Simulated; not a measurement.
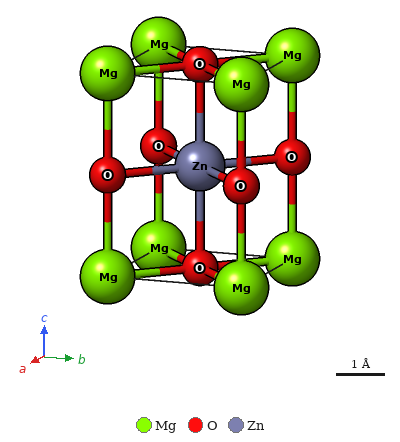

The structure (ball-and-stick view of the cell of the calculation, seen slightly off an axis).

Run report: MgZnO2, band-structure calculation (part 1 of 2)

The run: band-structure calculation of MgZnO2 (P4/mmm, 4 atoms in the cell). Method and program: DFT, HSE06, plane waves, PAW, no spin polarisation (unnamed code).

The structure was built on a prototype by a generator; it need not be a known phase. The geometry comes from this level: r2SCAN (a point of a series of strains). It belongs to a series of runs on one base structure; here: uniaxial_z strain +3.0%.

The program's output
```
Warning: output.stress: scf.convergence.dr2_threshold = 1e-7 eV (the SCF's general default) is looser than the 4e-10 eV advised for a printed stress (1e-10 eV for each atom of the cell: 4). What an SCF threshold leaves in a stress goes as its square root, and in the free energy as the threshold itself, and one threshold admits the most on a small cell: of the crystals measured, under no hybrid functional and no lock of the moments, on runs that ended without the residual-converged pass, on stresses that held no estimate of that error, the worst erred by over 100 MPa in a component at 1e-7 eV an atom and by under 5 at 1e-10. Set scf.convergence.dr2_threshold to 4e-10 eV or tighter. The threshold is an SCF's pass mark: one that does not reach it within its budget of iterations ends unconverged, or closes short of it on a stop that the run arms, and scf.convergence.dr2_threshold's page says what that costs each kind of run
Warning: output.stress: scf.exx.energy_threshold = 1e-6 eV is looser than the 4e-8 eV advised for a stress under a hybrid functional (1e-8 eV for each atom of the cell: 4). Every SCF of the exchange loop can meet its threshold on dr2 while the loop round them stops early: no threshold on dr2 bounds what that leaves in the stress. Set scf.exx.energy_threshold to 4e-8 eV or tighter. The threshold is the loop's pass mark: a loop that does not reach it within its budget of cycles ends unconverged, and scf.exx.energy_threshold's page has the law
scf.n_extra_bands = 5 over 17 filled bands (N_el = 34.0): the run solves 22 bands
Engine: dft, x86_64-unknown-linux-gnu
Pseudopotentials: kind: paw
Pseudopotential: Mg, paw, valence charge 10, recommended cutoff 420 eV (normal), Mg.paw
Pseudopotential: O, paw, valence charge 6, recommended cutoff 420 eV (normal), O.paw
Pseudopotential: Zn, paw, valence charge 12, recommended cutoff 420 eV (normal), Zn.paw
Functional definition: HSE06
  parameter a = 0.25
  parameter omega = 0.11/bohr
  exchange = pbe_x - a*pbe_x_sr(omega) + a*exact_x_sr(omega)
  correlation = pbe_c
davidson cushion auto → on  (no smearing: the cushion is to keep the highest requested band from converging to the state above it; pin scf.eigensolver.cushion to override)
Crystal: 4 atoms, lattice volume = 39.224 Å³
Basis set: ecut = 420 eV, 759 PW (Γ), exchange–correlation on 48×48×60 points (8 copies of the dense FFT grid, shifted against one another)
Bands: 22, of which v1, the nominal top of the filled ones, is band 17 counted from 1 (16 counted from 0)
Symmetry: 16 space group operations
Space group: P4/mmm (ITA 123), of the structure as read, at distance tolerance 3.4e-5 Å
k-points: 30 of 144
Non-local potential: Mg, projectors of the file, l = 0: 3, l = 1: 2, l = 2: 1
Non-local potential: O, projectors of the file, l = 0: 2, l = 1: 2, l = 2: 1
Non-local potential: Zn, projectors of the file, l = 0: 2, l = 1: 2, l = 2: 3, l = 3: 1
PAW form: soft (Blöchl's): semilocal exchange-correlation on the pseudo side does not see the compensation charge
PAW frozen core: Mg, regenerated for the run's functional, and the local potential with it (the file was generated under x = pbe(κ = 0.804, μ = 0.2195149727645171), c = pbe(β = 0.06672455060314922))
PAW frozen core: O, regenerated for the run's functional, and the local potential with it (the file was generated under x = pbe(κ = 0.804, μ = 0.2195149727645171), c = pbe(β = 0.06672455060314922))
PAW frozen core: Zn, regenerated for the run's functional, and the local potential with it (the file was generated under x = pbe(κ = 0.804, μ = 0.2195149727645171), c = pbe(β = 0.06672455060314922))
PAW one-centre angular grid: Mg, 110 points (default); XC on 96 Gauss nodes
PAW one-centre angular grid: O, 110 points (default); XC on 96 Gauss nodes
PAW one-centre angular grid: Zn, 590 points (default); XC on 64 Gauss nodes
Initial density: superposition of atomic densities (neutral atoms: chi_scale 0, normalization atom), corrected by the library's trained network
Initial wavefunctions: pseudopotential atomic-orbital guess
Functional: x = pbe(κ = 0.804, μ = 0.2195149727645171), c = pbe(β = 0.06672455060314922), warm-up for x = pbe(κ = 0.804, μ = 0.2195149727645171) + 0.25 (exact − pbe) at short range (hse, ω = 0.20786987370883472 Å⁻¹), c = pbe(β = 0.06672455060314922); HSE06 as pw.x's `hse` composes it (authors' and Libxc's form: `xc: wpbeh`)
SCF iter   1: F=—  HF=-6380.699952 eV  |F-HF|=—  |Δ(HF+E_count)|=         —  Δρ=2.82e-3  dr2=1.50e-3  ethr=1.77e-3  ⟨swp⟩=8.8  Hψ=3123  notcnv=0
preconditioner: auto → none  [insulator: Δε(μ)=1.586 eV  Ē_g=14.947 eV  n_scr=14 (ndim 8)  ℏωp=30.2 eV  f_vac=0.000]
SCF iter   2: F=—  HF=-6380.700217 eV  |F-HF|=—  |Δ(HF+E_count)|=   2.65e-4  Δρ=1.23e-3  dr2=4.16e-4  ethr=4.41e-6  ⟨swp⟩=4.4  Hψ=2451  notcnv=0  defer=2
iter 3 solved again at ethr=5.68e-8 eV; its pass at ethr=1.22e-6 eV (dr2=1.93e-5 eV) is discarded
SCF iter   3: F=-6380.700064 eV  HF=-6380.700011 eV  |F-HF|=5.29e-5  |Δ(HF+E_count)|=   2.06e-4  Δρ=3.49e-4  dr2=1.94e-5  ethr=5.68e-8  ⟨swp⟩=2.1  Hψ=3421  notcnv=0  defer=1
SCF 1 stopped early in 3 iterations: F = -6380.700064 eV  dr2 = 1.94e-5
  greatest PAW one-centre occupation: 1.000 electrons in one spin orbital (limit 2), on the Mg atom at site 0 (counted from 0), in its partial waves of l = 0
Initial density: handed on by an earlier stage of this run
Initial wavefunctions: those handed on with the density
Functional: x = pbe(κ = 0.804, μ = 0.2195149727645171) + 0.25 (exact − pbe) at short range (hse, ω = 0.20786987370883472 Å⁻¹), c = pbe(β = 0.06672455060314922); HSE06 as pw.x's `hse` composes it (authors' and Libxc's form: `xc: wpbeh`)
Exchange kernel: α = 0.2500, screened, ω = 0.2079 Å⁻¹, Wigner–Seitz truncation, v(0) = 1041.8657 eV·Å³, q-mesh 6×6×4, nearest image of the exchange supercell L = 17.44 Å, pair-density grid 15×15×24, without the augmentation charges, whose exchange is taken in its separable form by FFT convolution over the k-point mesh (sized by the pseudopotential files, 24×24×30 at the most), smooth part of the exact exchange by density-matrix convolution
Frozen-core exchange: fock
SCF iter   1: F=—  HF=-6380.796937 eV  |F-HF|=—  |Δ(HF+E_count)|=         —  Δρ=2.07e-2  dr2=8.18e-2  ethr=5.69e-7  ⟨swp⟩=6.8  Hψ=3457  notcnv=0
preconditioner: auto → none  [insulator: Δε(μ)=3.380 eV  Ē_g=17.806 eV  n_scr=14 (ndim 8)  ℏωp=30.2 eV  f_vac=0.000]
SCF iter   2: F=—  HF=-6380.770066 eV  |F-HF|=—  |Δ(HF+E_count)|=   2.69e-2  Δρ=4.11e-3  dr2=5.22e-3  ethr=5.69e-7  ⟨swp⟩=5.0  Hψ=2757  notcnv=0
SCF iter   3: F=—  HF=-6380.782785 eV  |F-HF|=—  |Δ(HF+E_count)|=   1.27e-2  Δρ=5.08e-3  dr2=4.46e-3  ethr=5.69e-7  ⟨swp⟩=4.3  Hψ=2635  notcnv=0
SCF iter   4: F=—  HF=-6380.781992 eV  |F-HF|=—  |Δ(HF+E_count)|=   7.93e-4  Δρ=1.82e-3  dr2=5.29e-4  ethr=5.69e-7  ⟨swp⟩=4.0  Hψ=2259  notcnv=0
SCF iter   5: F=—  HF=-6380.782507 eV  |F-HF|=—  |Δ(HF+E_count)|=   5.15e-4  Δρ=7.18e-4  dr2=1.23e-4  ethr=5.69e-7  ⟨swp⟩=3.1  Hψ=1814  notcnv=0
SCF iter   6: F=—  HF=-6380.782464 eV  |F-HF|=—  |Δ(HF+E_count)|=   4.24e-5  Δρ=3.08e-4  dr2=3.68e-5  ethr=3.49e-7  ⟨swp⟩=3.0  Hψ=1937  notcnv=0
SCF iter   7: F=-6380.782451 eV  HF=-6380.782455 eV  |F-HF|=3.60e-6  |Δ(HF+E_count)|=   9.61e-6  Δρ=4.20e-5  dr2=4.86e-6  ethr=9.48e-8  ⟨swp⟩=3.0  Hψ=1670  notcnv=0
SCF 2 stopped early in 7 iterations: F = -6380.782451 eV  dr2 = 4.86e-6
hybrid outer 1: dexx = +1.663e-2 eV, tail = 8.53e-5 eV
Exchange kernel: α = 0.2500, screened, ω = 0.2079 Å⁻¹, Wigner–Seitz truncation, v(0) = 1041.8657 eV·Å³, q-mesh 6×6×4, nearest image of the exchange supercell L = 17.44 Å, pair-density grid 15×15×24, without the augmentation charges, whose exchange is taken in its separable form by FFT convolution over the k-point mesh (sized by the pseudopotential files, 24×24×30 at the most), smooth part of the exact exchange by density-matrix convolution
Frozen-core exchange: fock
SCF iter   1: F=—  HF=-6380.781683 eV  |F-HF|=—  |Δ(HF+E_count)|=         —  Δρ=1.09e-4  dr2=2.59e-6  ethr=1.25e-6  ⟨swp⟩=2.7  Hψ=1505  notcnv=0
preconditioner: auto → none  [insulator: Δε(μ)=3.377 eV  Ē_g=17.653 eV  n_scr=14 (ndim 8)  ℏωp=30.2 eV  f_vac=0.000]
SCF iter   2: F=—  HF=-6380.781684 eV  |F-HF|=—  |Δ(HF+E_count)|=   4.71e-7  Δρ=1.89e-5  dr2=2.57e-7  ethr=6.93e-9  ⟨swp⟩=4.0  Hψ=2257  notcnv=0
SCF iter   3: F=—  HF=-6380.781685 eV  |F-HF|=—  |Δ(HF+E_count)|=   1.12e-6  Δρ=1.71e-5  dr2=6.53e-8  ethr=2.00e-10  ⟨swp⟩=4.0  Hψ=2312  notcnv=0
SCF iter   4: F=-6380.781685 eV  HF=-6380.781685 eV  |F-HF|=1.45e-9  |Δ(HF+E_count)|=   1.80e-8  Δρ=2.66e-6  dr2=4.79e-9  ethr=1.60e-10  ⟨swp⟩=3.0  Hψ=1638  notcnv=0
SCF 3 converged in 4 iterations: F = -6380.781685 eV  dr2 = 4.79e-9
  Residual-converged pass: ⟨swp⟩=3.0  Hψ=1557  notcnv=0  max |occ|·‖R‖ = 2.4e-6 eV (tolerance 2.4e-6 eV)  dr2=4.76e-9  dr2_onsite=4.30e-10  max |Δocc| = 0.0e0
```

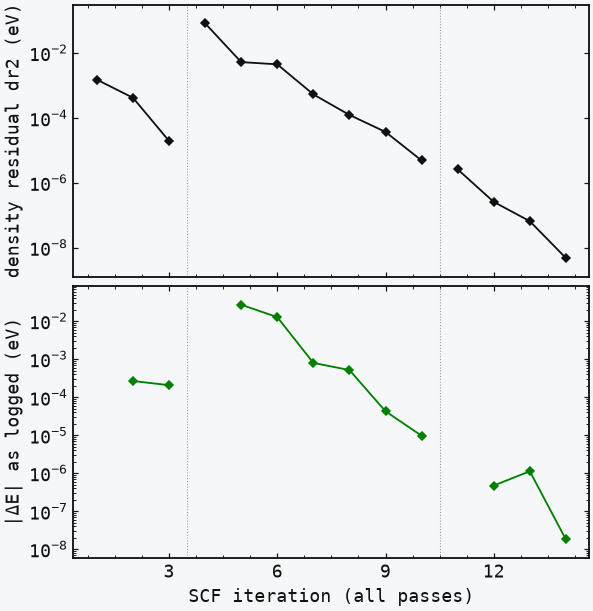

Convergence of the self-consistent field: density residual dr2 and size of the energy change against the SCF iteration. The run starts with a semilocal functional; after that each stretch between dotted lines is one SCF of the hybrid functional between two exact rebuilds of the exchange operator by the outer loop. Early passes are stopped at a loose threshold. The passes take 3, 7 and 4 iterations.

```
hybrid outer 2: dexx = +1.079e-6 eV, tail = 3.65e-8 eV, Δε = 6.11e-3 eV (about 1.80e-4 eV left of the loop's levels)
the search or the solves at the SCF's close seem to have found levels that the self-consistency loop had missed (the run counts 1). By its estimate they hold under 1e-12 electrons; where the run keeps them, the occupations were computed again with them
NSCF: frozen V_eff on 6 k-points
hybrid SCF converged: 2 outer / 11 inner (+3 warm-up), last move |dexx| = 1.08e-6 eV, tail = 3.65e-8 eV
Stability not checked: this state was not tested for a lower state beside it, because the functional holds exact exchange (a hybrid, or Hartree-Fock), whose exchange loop this test does not read (fock_operator; see scf.lower_state_search)
Free energy (F): -6380.781685 eV
Frozen-core exchange: fock
Harris-Foulkes:  -6380.781685 eV  (|F-HF|=1.45e-9)
Internal energy: -6380.781685 eV  (E = F + TS)
E sigma→0 (E₀):  -6380.781685 eV
Fermi energy:    7.967400 eV
--- Per-component energies (eV) ---
  E_band       = -309.295433
  E_kinetic    = 562.605888
  E_local      = -3367.452054  (includes V_loc(G=0)·N_el)
  E_nonlocal   = 813.428562
  E_hartree    = 1282.769750
  E_xc         = -251.626283
  E_vxc        = -222.832322  (∫ρ·V_xc dr)
  E_exx        = -132.750927  (= α·E_x^exact, valence–valence)
  E_paw        = -2376.398749  (= ΣΔE_a)
  E_vpaw       = -395.088714  (= ΣTr[D̂ρ^β])
  E_aug_tail   = 0.004463  (compensation charges beyond the density's cutoff)
  E_ewald      = -2911.914801
  E_core_change = 0.552466  (= ΣΔE_core)
  E_smearing   = -0.000000  (= −TS)
  E_closure    = 0.000001  (closes the sum)
  Σ components = -6380.781685   (vs F -6380.781685, Δ=0.00e0)
--- Forces (eV/Å), atoms counted from 1 ---
  atom   1  Mg    -0.00000000     0.00000000     0.00000000
  atom   2  O     -0.00000000    -0.00000000     0.00000000
  atom   3  Zn     0.00000000    -0.00000000     0.00000000
  atom   4  O      0.00000000    -0.00000000     0.00000000
  max |Σ_I F_I| component: 3.45e-30 eV/Å
--- Stress (GPa, compression-positive) ---
       -3.259269       0.000000       0.000000
        0.000000      -3.259269       0.000000
        0.000000       0.000000      -6.868901
  P = ⅓ Tr σ = -4.4625 GPa (-44.625 kbar)
--- Band table (eV; the first three rows and the last of 30) ---
  k-point 0: bands = ["-69.7322", "-34.6521", "-34.6190", "-34.6190", "-11.7904", "-10.3130", "1.6245", "2.0622", "2.0905", "2.0905", "2.2614", "2.5503", "5.4945", "5.4945", "6.8995", "6.8995", "6.9834", "11.3439", "16.9013", "19.3033", "21.1404", "26.1243"]
  k-point 1: bands = ["-69.7322", "-34.6526", "-34.6190", "-34.6190", "-11.5892", "-10.5096", "1.4670", "1.6269", "2.0473", "2.0473", "2.0625", "3.5038", "5.6897", "5.6897", "6.0865", "6.7465", "6.7465", "12.8073", "17.0439", "19.6106", "20.9928", "24.1076"]
```

Timing: the HSE06 single point behind this (4 atoms in its input) took 37 s (wall time) on 4 threads (processor not recorded). The command was `dft run input.yaml --threads 4 --pin off --max-ram 3686MiB --backend cpu --events-out ev --progress --plain --runs-dir out`. The unnamed code was a development build.
